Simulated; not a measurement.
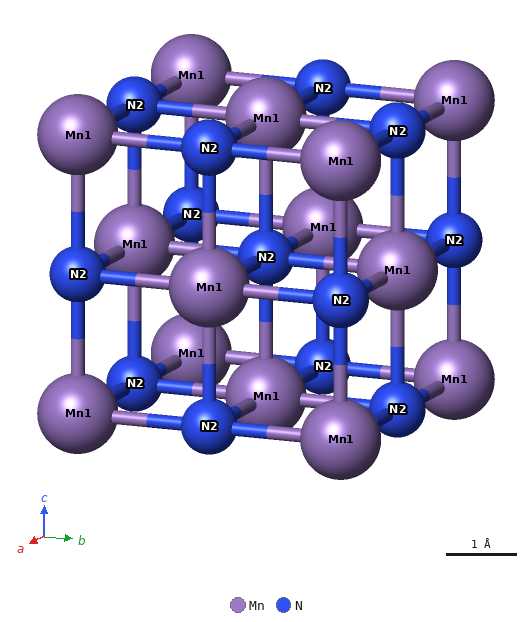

Fig. 1: The structure as given in the input (ball-and-stick view of the cell 4 times as large as that of the calculation, set on its symmetry axes, seen slightly off an axis; atoms are numbered from 1 in the order of the input). Near neighbours in the crystal (not all of them lie inside the picture): Mn has 6 N at 2.05 Å; N has 6 Mn at 2.05 Å.

Run report: MnN, band-structure calculation

System: MnN (Fm-3m, 2 atoms in the cell).
Method: DFT, r2SCAN, PAW with the program's default frozen-core files, scalar-relativistic, spin-polarised.

It belongs to a series of runs on one base structure; here: functional r2scan, PAW files. Figures and captions count atoms from 1; the log counts them from 0 in places.

## Input file
```yaml
crystal:
  lattice:
    - [0.0, 2.0533655319, 2.0533655319]
    - [2.0533655319, 0.0, 2.0533655319]
    - [2.0533655319, 2.0533655319, 0.0]
  atoms:
    - { symbol: Mn, position: [0.0, 0.0, 0.0], spin: 4.0 }
    - { symbol: "N", position: [0.5, 0.5, 0.5] }
magnetization:
  spin_polarized: true
kpoints:
  mp_grid: { grid: [14, 14, 14] }
  band_path:
    path:
      - [0.0, 0.0, 0.0]
      - [0.5, 0.0, 0.5]
      - [0.625, 0.25, 0.625]
      - [0.375, 0.375, 0.75]
      - [0.0, 0.0, 0.0]
      - [0.5, 0.5, 0.5]
      - [0.5, 0.25, 0.75]
      - [0.5, 0.0, 0.5]
    npoints: 5
scf:
  occupations: { method: fermi_dirac, width: 0.05 }
hamiltonian:
  xc: r2scan
  pseudopotentials: { kind: paw }
output:
  forces: true
  stress: true
  eigenvalues: true
  efg: { contact_densities: true }
  write_density: true
  write_potential: true
  elf: true
  volumetric_format: npy
```

Hardware: 1 thread of Arm Neoverse V1, 24 GiB of memory available, shared host.

Run as:
```bash
dft run input.yaml --threads 1 --pin off --max-ram 3072MiB --backend cpu --events-out ev --progress --plain --runs-dir out
```

## Output
```
Engine: dft, aarch64-unknown-linux-gnu
Pseudopotentials: kind: paw
Pseudopotential: Mn, paw, valence charge 15, recommended cutoff 500 eV (meta_gga), Mn.paw
Pseudopotential: N, paw, valence charge 5, recommended cutoff 500 eV (meta_gga), N.paw
Functional definition: r2SCAN
  parameter k0 = 0.174
  parameter k1 = 0.065
  parameter a1 = 4.9479
  exchange = r2scan_x(k0 = k0, k1 = k1, a1 = a1)
  correlation = r2scan_c
Crystal: 2 atoms, lattice volume = 17.315 Å³
Basis set: ecut = 500 eV, 459 PW (Γ), exchange–correlation on 96×96×96 points (64 copies of the dense FFT grid, shifted against one another)
Bands: 16, of which v1, the nominal top of the filled ones, is band 10 counted from 1 (9 counted from 0)
Symmetry: 48 space group operations
Space group: Fm-3m (ITA 225), of the structure as read, at distance tolerance 2.6e-5 Å
Magnetic group: BNS 225.116 (UNI 1618), of the structure as read, at distance tolerance 2.6e-5 Å
k-points: 104 of 2744
Non-local potential: Mn, projectors of the file, l = 0: 3, l = 1: 2, l = 2: 3, l = 3: 1
Non-local potential: N, projectors of the file, l = 0: 2, l = 1: 2, l = 2: 1
PAW form: soft (Blöchl's): semilocal exchange-correlation on the pseudo side does not see the compensation charge
PAW frozen core: Mn, regenerated for the run's functional (the file was generated under x = pbe(κ = 0.804, μ = 0.2195149727645171), c = pbe(β = 0.06672455060314922))
PAW frozen core: N, regenerated for the run's functional (the file was generated under x = pbe(κ = 0.804, μ = 0.2195149727645171), c = pbe(β = 0.06672455060314922))
PAW one-centre angular grid: Mn, 590 points (default); XC on 160 Gauss nodes
PAW one-centre angular grid: N, 302 points (default); XC on 160 Gauss nodes
Initial density: superposition of atomic densities (chi_scale 0.1, normalization cell, long waves kept (reshape's long-wave potential 0.00 eV rms))
Starting moments: Σ|m| = 4 μB on 1 of 2 sites
Initial wavefunctions: pseudopotential atomic-orbital guess
Functional: x = r2scan, c = r2scan; τ floored in thin density (d = 2e-4 eV/Å³)
iter 1 solved again at ethr=3.10e-3 eV; its pass at ethr=3.10e-3 eV (dr2=6.19e-1 eV) is discarded
SCF iter   1: F=—  HF=-4289.155167 eV  |F-HF|=—  |Δ(HF+E_count)|=         —  Δρ=4.36e-2 (↑4.36e-2 ↓3.59e-2)  dr2=5.96e-1  dr2_τ=5.22e-2  dr2_m=9.70e-2  M=3.735 μB ∫|m|=3.776 μB  β_m=1.00  ethr=3.10e-3  ⟨swp⟩=2.6  Hψ=20016  notcnv=0
Mixer restart at iter 1: flushing history
preconditioner: auto → none  [metal: Δε(μ)=0.007 eV  Ē_g=14.172 eV  σ=0.050 eV  W_gap=0.04  n_scr=8 (ndim 8)  ℏωp=30.9 eV  f_vac=0.000  D(μ)=0.77/eV (n_scr^D=8)  sad-step TF]
SCF iter   2: F=—  HF=-4289.318999 eV  |F-HF|=—  |Δ(HF+E_count)|=   1.64e-1  Δρ=2.48e-2 (↑2.48e-2 ↓2.13e-2)  dr2=2.57e-1  dr2_τ=4.45e-3  dr2_m=2.10e-3  M=3.701 μB ∫|m|=3.728 μB  β_m=1.00  ethr=2.98e-3  ⟨swp⟩=2.9  Hψ=6128  notcnv=0  defer=27  κ⁻¹=1.0e0(r=1)
SCF iter   3: F=—  HF=-4289.536683 eV  |F-HF|=—  |Δ(HF+E_count)|=         —  Δρ=2.07e-2 (↑1.31e-2 ↓2.07e-2)  dr2=6.67e-2  dr2_τ=2.99e-3  dr2_m=1.46e-2  M=3.599 μB ∫|m|=3.625 μB  β_m=1.00  ethr=1.28e-3  ⟨swp⟩=2.3  Hψ=6095  notcnv=0  defer=203
Mixer restart at iter 3: flushing history
SCF iter   4: F=—  HF=-4289.668796 eV  |F-HF|=—  |Δ(HF+E_count)|=   1.32e-1  Δρ=1.15e-2 (↑9.38e-3 ↓1.15e-2)  dr2=2.84e-2  dr2_τ=9.91e-4  dr2_m=2.05e-3  M=3.569 μB ∫|m|=3.594 μB  β_m=1.00  ethr=3.33e-4  ⟨swp⟩=2.5  Hψ=5353  notcnv=0  defer=203  κ⁻¹=1.0e0(r=1)
SCF iter   5: F=—  HF=-4289.787370 eV  |F-HF|=—  |Δ(HF+E_count)|=   1.19e-1  Δρ=4.42e-3 (↑4.04e-3 ↓4.42e-3)  dr2=5.64e-3  dr2_τ=1.33e-4  dr2_m=9.76e-5  M=3.523 μB ∫|m|=3.548 μB  β_m=1.00  ethr=1.42e-4  ⟨swp⟩=2.6  Hψ=6503  notcnv=0  defer=211  κ⁻¹=7.9e-2(r=2)
SCF iter   6: F=—  HF=-4289.814370 eV  |F-HF|=—  |Δ(HF+E_count)|=   2.70e-2  Δρ=1.96e-3 (↑1.93e-3 ↓1.96e-3)  dr2=1.30e-3  dr2_τ=2.04e-5  dr2_m=5.88e-5  M=3.501 μB ∫|m|=3.526 μB  β_m=1.00  ethr=2.82e-5  ⟨swp⟩=2.7  Hψ=6615  notcnv=0  defer=218  κ⁻¹=2.7e-2(r=3)
SCF iter   7: F=—  HF=-4289.821591 eV  |F-HF|=—  |Δ(HF+E_count)|=   7.22e-3  Δρ=7.63e-4 (↑7.23e-4 ↓7.63e-4)  dr2=2.27e-4  dr2_τ=4.04e-6  dr2_m=3.02e-6  M=3.490 μB ∫|m|=3.515 μB  β_m=1.00  ethr=6.49e-6  ⟨swp⟩=2.1  Hψ=5300  notcnv=0  defer=217  κ⁻¹=3.5e-3(r=4)
SCF iter   8: F=—  HF=-4289.823383 eV  |F-HF|=—  |Δ(HF+E_count)|=   1.79e-3  Δρ=4.90e-4 (↑4.35e-4 ↓4.90e-4)  dr2=5.93e-5  dr2_τ=7.14e-7  dr2_m=1.03e-5  M=3.485 μB ∫|m|=3.509 μB  β_m=1.00  ethr=1.14e-6  ⟨swp⟩=2.0  Hψ=5412  notcnv=0  defer=217  κ⁻¹=4.7e-4(r=5)
SCF iter   9: F=—  HF=-4289.823992 eV  |F-HF|=—  |Δ(HF+E_count)|=   6.09e-4  Δρ=2.06e-4 (↑2.06e-4 ↓1.91e-4)  dr2=1.32e-6  dr2_τ=1.02e-7  dr2_m=5.13e-6  M=3.477 μB ∫|m|=3.502 μB  β_m=1.00  ethr=2.96e-7  ⟨swp⟩=2.0  Hψ=5453  notcnv=0  defer=217  κ⁻¹=2.0e-5(r=6)
SCF iter  10: F=—  HF=-4289.823995 eV  |F-HF|=—  |Δ(HF+E_count)|=   2.26e-6  Δρ=1.28e-4 (↑1.28e-4 ↓1.26e-4)  dr2=7.92e-7  dr2_τ=3.70e-8  dr2_m=1.65e-6  M=3.477 μB ∫|m|=3.501 μB  β_m=1.00  ethr=6.58e-9  ⟨swp⟩=1.9  Hψ=4310  notcnv=0  defer=217  κ⁻¹=1.9e-6(r=7)
SCF iter  11: F=—  HF=-4289.824012 eV  |F-HF|=—  |Δ(HF+E_count)|=   1.76e-5  Δρ=4.13e-5 (↑4.13e-5 ↓3.77e-5)  dr2=1.62e-7  dr2_τ=5.91e-9  dr2_m=2.33e-8  M=3.475 μB ∫|m|=3.500 μB  β_m=1.00  ethr=3.96e-9  ⟨swp⟩=2.0  Hψ=5475  notcnv=0  defer=217  κ⁻¹=5.3e-7(r=8)
SCF iter  12: F=—  HF=-4289.824017 eV  |F-HF|=—  |Δ(HF+E_count)|=   5.08e-6  Δρ=5.41e-6 (↑4.03e-6 ↓5.41e-6)  dr2=2.83e-9  dr2_τ=1.54e-10  dr2_m=6.25e-10  M=3.474 μB ∫|m|=3.499 μB  β_m=1.00  ethr=8.12e-10  ⟨swp⟩=2.0  Hψ=5481  notcnv=0  defer=217  κ⁻¹=2.8e-7(r=8)
SCF iter  13: F=-4289.824017 eV  HF=-4289.824017 eV  |F-HF|=3.88e-9  |Δ(HF+E_count)|=   4.54e-9  Δρ=6.49e-6 (↑6.49e-6 ↓5.09e-6)  dr2=1.98e-8  dr2_τ=2.02e-10  dr2_m=1.64e-10  M=3.474 μB ∫|m|=3.499 μB  ethr=1.42e-11  ⟨swp⟩=6.6  Hψ=18307  notcnv=0
SCF 1 converged in 13 iterations: F = -4289.824017 eV  dr2 = 1.98e-8
  greatest PAW one-centre occupation: 1.003 electrons in one spin orbital (limit 2), on the Mn atom at site 0 (counted from 0), in its partial waves of l = 1
```

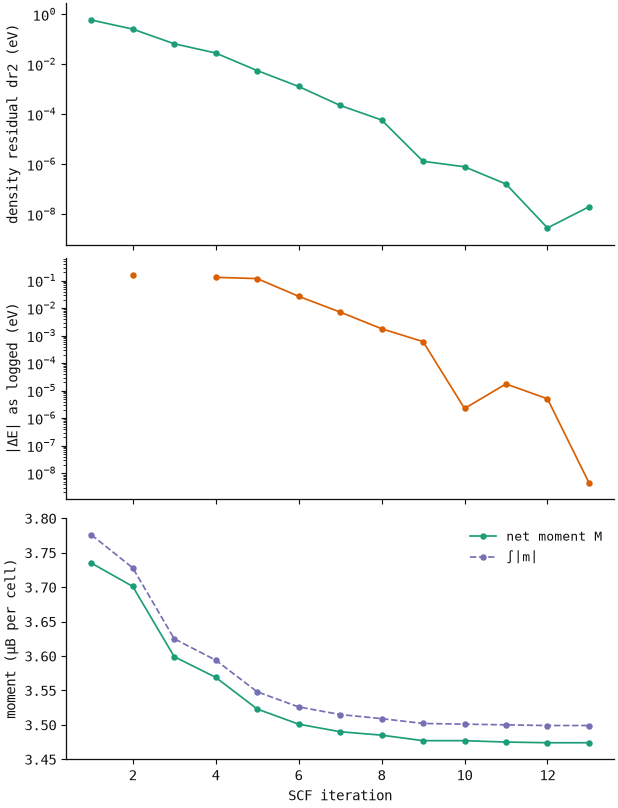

Fig. 2: Convergence of the self-consistent field: density residual dr2, size of the energy change and magnetic moment against the SCF iteration. The residual comes down, with one marked jump up, by a factor of about 7, at step 13. The net moment goes from 3.7 to 3.5 μB per cell.

```
this state was not tested for a lower state beside it, because the mixer in use, unlike msr1, does not test its closes by its own steps (another_mixer; see scf.mixing.algorithm and scf.lower_state_search)
NSCF: frozen V_eff on 36 k-points
SCF converged after 13 iterations
Magnetization: 3.4744 μB (11.7372 up, 8.2628 down)
Absolute magnetization: 3.4987 μB (∫|ρ↑−ρ↓|, with the PAW one-centre terms)
Spin contamination: 0.0598 ħ² per cell (⟨S²⟩ above its minimum at these occupations)
Per-site moments (μB) at R_I (Å): [(3.1034474215942427, 0.84701328190875), (0.041113132501307506, 0.84701328190875)]
Free energy (F): -4289.824017 eV
Harris-Foulkes:  -4289.824017 eV  (|F-HF|=3.88e-9)
Internal energy: -4289.816321 eV  (E = F + TS)
E sigma→0 (E₀):  -4289.820169 eV
Entropy (-TS):   -0.007697 eV (-3.848 meV/atom)
Fermi energy:    17.791140 eV
--- Per-component energies (eV) ---
  E_band       = -194.127641
  E_kinetic    = 434.970109
  E_local      = -1864.925997  (includes V_loc(G=0)·N_el)
  E_nonlocal   = 291.993241
  E_hartree    = 754.677959
  E_xc         = -169.922678
  E_vxc        = -246.253593  (∫ρ·V_xc dr)
  E_paw        = -1440.204662  (= ΣΔE_a)
  E_vpaw       = -334.820487  (= ΣTr[D̂ρ^β])
  E_aug_tail   = 0.000011  (compensation charges beyond the density's cutoff)
  E_vtau       = 15.547887  (kinetic-family band-sum trace: ∫τ·v_τ [+ j·A + Jᵃ·Aᵃ] dr)
  E_ewald      = -2296.091696
  E_core_change = -0.312608  (= ΣΔE_core)
  E_smearing   = -0.007697  (= −TS)
  E_closure    = -0.000000  (closes the sum)
  Σ components = -4289.824017   (vs F -4289.824017, Δ=0.00e0)
--- Forces (eV/Å), atoms counted from 1 ---
  atom   1  Mn    -0.00000000     0.00000000    -0.00000000
  atom   2  N      0.00000000    -0.00000000    -0.00000000
  max |Σ_I F_I| component: 8.02e-30 eV/Å
--- Stress (GPa, compression-positive) ---
       12.086294       0.000000       0.000000
        0.000000      12.086294       0.000000
       -0.000000       0.000000      12.086294
  P = ⅓ Tr σ = 12.0863 GPa (120.863 kbar)
--- PAW observables at the nuclei: V_zz in 10²¹ V/m², potentials from the cell's mean, atoms counted from 1 ---
  atom   1  Mn V_zz =    -0.000000   η = 0.0000   by run symmetry: forbidden
            electrostatic potential = -3035.703203 V   contact ρ = 87701.592945 e/Å³   contact ρ_s (e/Å³): all electrons -0.349343, valence +7.452582
  atom   2  N  V_zz =    +0.000000   η = 0.0000   by run symmetry: forbidden
            electrostatic potential = -522.612829 V   contact ρ = 1411.920705 e/Å³   contact ρ_s (e/Å³): all electrons +1.736984, valence +1.706042
--- Band table (eV; the first three rows and the last of 208) ---
  k-point 0 ↑: bands = ["-67.7992", "-35.2004", "-35.2004", "-35.2004", "-1.2321", "13.3577", "13.3577", "13.3577", "14.6212", "14.6212", "15.8481", "15.8481", "15.8481", "23.6596", "33.8268", "36.6767"]
  k-point 1 ↑: bands = ["-67.7982", "-35.2084", "-35.2013", "-35.2013", "-1.1325", "13.1539", "13.3364", "13.3364", "14.1705", "14.1705", "15.7107", "16.4249", "16.4249", "23.9738", "33.2149", "36.6034"]
  k-point 2 ↑: bands = ["-67.7954", "-35.2310", "-35.2038", "-35.2038", "-0.8422", "12.5115", "12.9876", "12.9876", "13.8661", "13.8661", "15.4959", "17.3767", "17.3767", "24.7162", "32.0512", "36.2240"]
  k-point 103 ↓: bands = ["-62.9138", "-30.5008", "-30.4767", "-30.4372", "1.6115", "11.3170", "11.8822", "12.2922", "18.7486", "19.5574", "20.2405", "20.3717", "20.9488", "30.9105", "31.1713", "31.2103"]
```

## File rho_z.tsv
```
# z_ang	rho[e/angstrom^3]	rho_spin[e/angstrom^3]
# format = dft-planar-average/11
# lattice	0.000000000	2.053365532	2.053365532
# lattice	2.053365532	0.000000000	2.053365532
# lattice	2.053365532	2.053365532	0.000000000
# sites	2
# site	25	0.000000000	0.000000000	0.000000000
# site	7	2.053365532	2.053365532	2.053365532
0.000000	2.386516e0	5.975064e-1
0.120996	2.271457e0	5.607743e-1
0.241991	1.967297e0	4.671522e-1
0.362987	1.573430e0	3.530054e-1
0.483983	1.196225e0	2.493762e-1
0.604979	9.078912e-1	1.693712e-1
0.725974	7.350229e-1	1.125210e-1
0.846970	6.679183e-1	7.375433e-2
0.967966	6.750329e-1	4.807737e-2
1.088962	7.173690e-1	3.151805e-2
1.209957	7.623543e-1	2.122072e-2
1.330953	7.922409e-1	1.550636e-2
1.451949	8.022326e-1	1.365782e-2
1.572944	7.922409e-1	1.550636e-2
1.693940	7.623543e-1	2.122072e-2
1.814936	7.173690e-1	3.151805e-2
1.935932	6.750329e-1	4.807737e-2
2.056927	6.679183e-1	7.375433e-2
2.177923	7.350229e-1	1.125210e-1
2.298919	9.078912e-1	1.693712e-1
2.419914	1.196225e0	2.493762e-1
2.540910	1.573430e0	3.530054e-1
2.661906	1.967297e0	4.671522e-1
2.782902	2.271457e0	5.607743e-1
```

## File v_z.tsv
```
# z_ang	v_es[eV]	v_tot_up[eV]	v_tot_dn[eV]
# format = dft-planar-average/11
# xc	r2scan
# density_cutoff_ev	2000
# datasets	Mn=:simpson_from_first_knot:soft:shift=0	N=:simpson_from_first_knot:soft:shift=0
# lattice	0.000000000	2.053365532	2.053365532
# lattice	2.053365532	0.000000000	2.053365532
# lattice	2.053365532	2.053365532	0.000000000
# sites	2
# site	25	0.000000000	0.000000000	0.000000000
# site	7	2.053365532	2.053365532	2.053365532
0.000000	2.316597e0	-1.236199e1	-1.103346e1
0.120996	2.541945e0	-1.208167e1	-1.089341e1
0.241991	3.211234e0	-1.127754e1	-1.021974e1
0.362987	4.310393e0	-9.981285e0	-8.963797e0
0.483983	5.762493e0	-8.298601e0	-7.470946e0
0.604979	7.245411e0	-6.646522e0	-5.914181e0
0.725974	8.404753e0	-5.394429e0	-4.605776e0
0.846970	9.073326e0	-4.667532e0	-4.030544e0
0.967966	9.206598e0	-4.528692e0	-4.171916e0
1.088962	8.864958e0	-4.879655e0	-4.755532e0
1.209957	8.262647e0	-5.442785e0	-5.554986e0
1.330953	7.745212e0	-5.922098e0	-6.140467e0
1.451949	7.554661e0	-6.107216e0	-6.311461e0
1.572944	7.745212e0	-5.922098e0	-6.140467e0
1.693940	8.262647e0	-5.442785e0	-5.554986e0
1.814936	8.864958e0	-4.879655e0	-4.755532e0
1.935932	9.206598e0	-4.528692e0	-4.171916e0
2.056927	9.073326e0	-4.667532e0	-4.030544e0
2.177923	8.404753e0	-5.394429e0	-4.605776e0
2.298919	7.245411e0	-6.646522e0	-5.914181e0
2.419914	5.762493e0	-8.298601e0	-7.470946e0
2.540910	4.310393e0	-9.981285e0	-8.963797e0
2.661906	3.211234e0	-1.127754e1	-1.021974e1
2.782902	2.541945e0	-1.208167e1	-1.089341e1
```

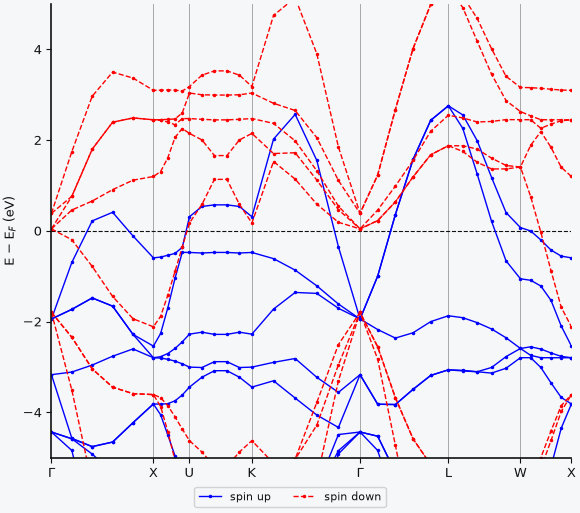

Fig. 3: Band structure along Γ–X–U–K–Γ–L–W–X, with energies from the Fermi level. Bands cross the Fermi level: a metal at this level of theory.

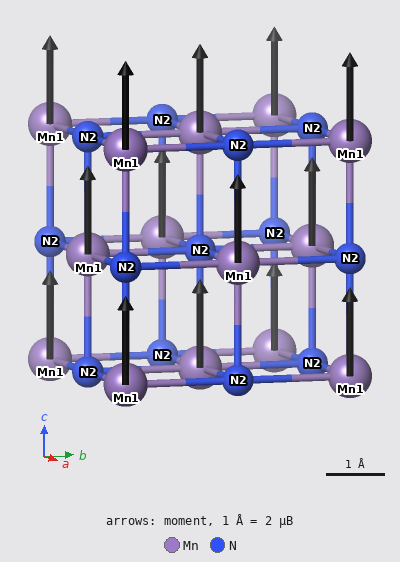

Fig. 4: Magnetic moments of the sites as black arrows (ball-and-stick view of the cell 4 times as large as that of the calculation, set on its symmetry axes, seen slightly off an axis; atoms are numbered from 1 in the order of the input); small moments hardly show. The run is collinear, so the axis drawn is arbitrary. Site moments: Mn1 (3.10 μB). They are counted near the atoms and needn't add up to the moment of the cell.

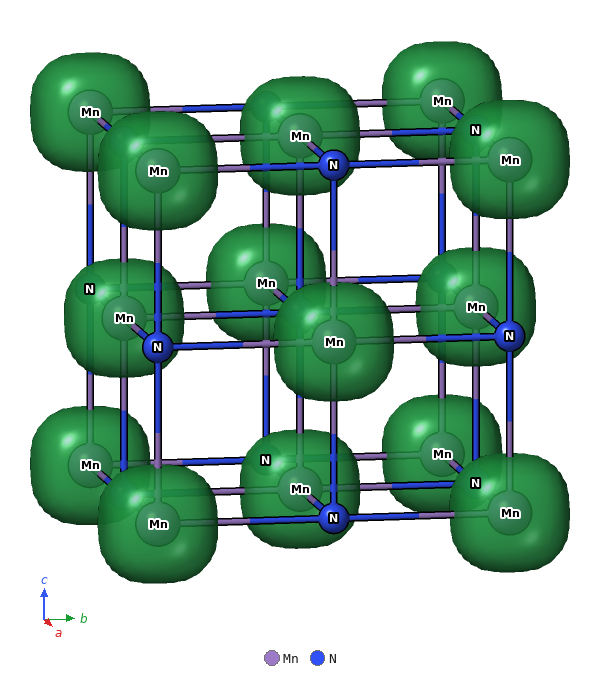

Fig. 5: Isosurface of the magnetisation density (up minus down) at +0.5 e/Å³ (green), seen slightly off an axis. Sticks mark near contacts. The outline is the cell set on symmetry axes. The cell of the calculation (2 atoms) carries 3.5 μB net. The fields are those of the smooth PAW valence density.

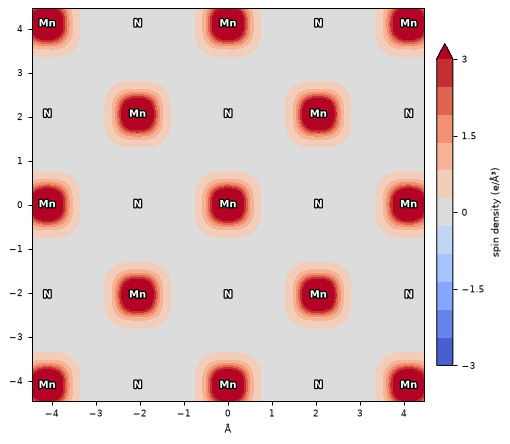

Fig. 6: Magnetisation density (up minus down) on the (100) plane of the conventional cell. The section cuts through Mn and N sites. The cell of the calculation (2 atoms) carries 3.5 μB net.

## Key numbers

| quantity | value |
| --- | --- |
| outcome | converged |
| space group (tolerance 0.01 Å) | Fm-3m (225) |
| electrons treated | 20 |
| free energy | −4289.8240 eV |
| Fermi energy | 17.791 eV |
| net moment of the cell | 3.47 μB |
| integrated absolute moment | 3.50 μB |
| pressure | 12.09 GPa |
| field gradient V_zz (10²¹ V/m²) | zero at all sites |
| electronic character | metal |
| largest force (length of the vector) | under 0.001 eV/Å |
| wall time | 20 s |
| peak memory | 0.45 GiB |

## Notes

Warnings of the run: no lower state was ruled out. The cell is under a pressure of 12.1 GPa at this level, so it is not at its volume of zero pressure.
